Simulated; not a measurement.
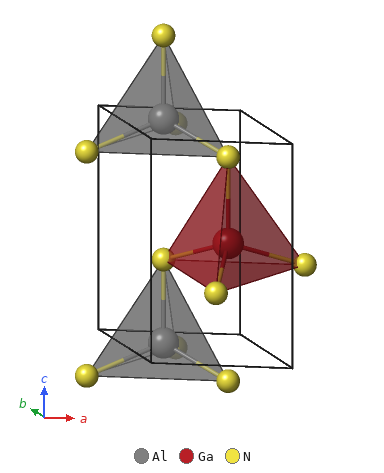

Polyhedral representation of a periodic structure, projected slightly off an axis. The lines enclose the conventional unit cell; boundary atoms appear with their images. A few atoms beyond the faces are included.

AlGaN$_{2}$, space group P3m1 (No. 156), a = 3.143 Å, b = 3.143 Å, c = 5.093 Å, α = 90.00°, β = 90.00°, γ = 120.00°. Starting structure: a structure type filled with these elements by a generator (whether the compound takes this form wasn't checked). Earlier steps of the study may have refined or changed the cell and positions. A calculation with the program used it as input.

This one geometry was computed with an electronic-structure code (DFT, plane waves, PAW) at five levels of theory: PBE0, PBE with spin-orbit coupling, HSE06, PBE and r2SCAN. It was relaxed beforehand with r2SCAN.

Which level gives the highest pressure at this volume, and what does that say about its equilibrium volume?

Answer. Highest: PBE with spin-orbit coupling (5.4 GPa) and PBE (5.5 GPa), which points to the largest equilibrium volume. Lowest, with the smallest volume: PBE0 (-0.5 GPa), HSE06 (-0.3 GPa) and r2SCAN (0.0 GPa). Levels within 0.5 GPa of each other can't be told apart.

How does the band gap change with the level of theory?

Answer. PBE with spin-orbit coupling: a gap of 2.89 eV, direct; PBE: a gap of 2.90 eV, direct; r2SCAN: a gap of 3.39 eV, direct; HSE06: a gap of 4.21 eV, direct; PBE0: a gap of 4.92 eV, direct.

Collect the results in a table.

Answer.
| level | cutoff (eV) | k-mesh of the run's cell | gap (eV) | pressure (GPa) |
| --- | --- | --- | --- | --- |
| PBE0 | 420 | 6×6×4 | 4.92 | -0.5 |
| PBE with spin-orbit coupling | 420 | 12×12×6 | 2.89 | 5.4 |
| HSE06 | 420 | 6×6×4 | 4.21 | -0.3 |
| PBE | 420 | 12×12×6 | 2.90 | 5.5 |
| r2SCAN | 500 | 12×12×6 | 3.39 | 0.0 |

Gaps are taken on the k-mesh, the band path or extra points of each run.

Run times: 5 timed runs behind this (inputs of 4 atoms) needed 11 to 99 s of wall time each (median 48 s), on 2 threads of Arm Neoverse N1. For example: PBE band structure, 11 s; r2SCAN single point, 18 s; PBE0 single point, 98 s; HSE06 single point, 99 s. Launch command: `dft run input.yaml --threads 2 --pin off --max-ram 2211MiB --backend cpu --events-out ev --progress --plain --runs-dir out`. Each time covers all that its run computed. The hosts were shared, and the program was a development build.
